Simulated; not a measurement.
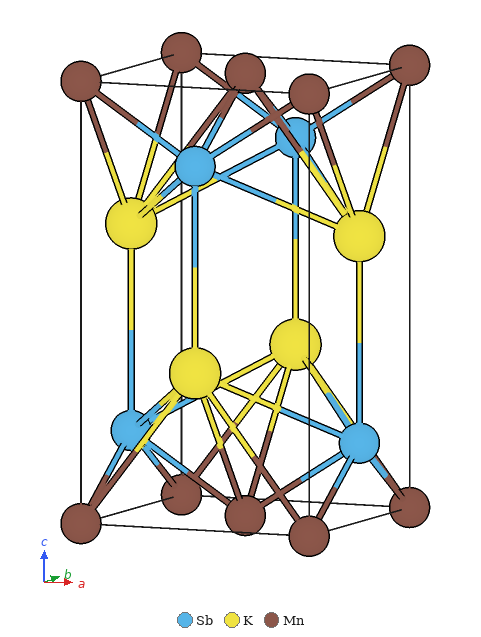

Ball-and-stick model, viewed slightly off an axis. Atoms at the boundary of the simulation cell (the box) are drawn once for each face, edge or corner they touch.

```
CELL_PARAMETERS angstrom
4.59063 0.00000 0.00000
0.00000 4.59063 0.00000
0.00000 0.00000 8.20996
ATOMIC_POSITIONS crystal
Sb 0.00000 0.50000 0.17800
Sb 0.50000 0.00000 0.82200
K 0.00000 0.50000 0.64600
K 0.50000 0.00000 0.35400
Mn 0.00000 0.00000 0.00000
Mn 0.50000 0.50000 0.00000
```

The numbers come from DFT, PAW plane waves, r2SCAN, using plane waves up to 500 eV, a 7×7×4 grid in reciprocal space, cold smearing of 0.21 eV, no spin polarisation (a spin-restricted run, not always the ground state).

**What does a Bader analysis give?**

K +0.74 e; Mn +0.30 e; Sb -1.05 e.

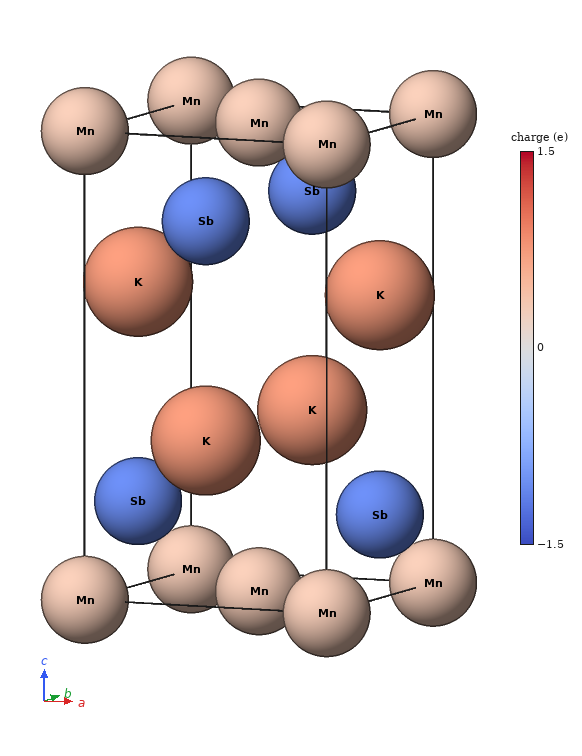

The atoms coloured by those charges.

Where the cell comes from: a generated cell, made by putting these elements into a known structure type (the compound may or may not exist in this form). No relaxation was applied. It went into a calculation with the program.

At this level of theory the cell isn't at rest (stretched, at -7 GPa and force components up to 1.2 eV/Å), so its distances can differ from those at equilibrium, the more so the softer the solid.

Cost: the run behind this (6 atoms in its input) needed 60 s on one thread (processor not recorded). The command was `dft run input.yaml --threads 1 --pin off --max-ram 2560MiB --backend cpu --events-out ev --progress --plain --runs-dir out`. The program was a development build.
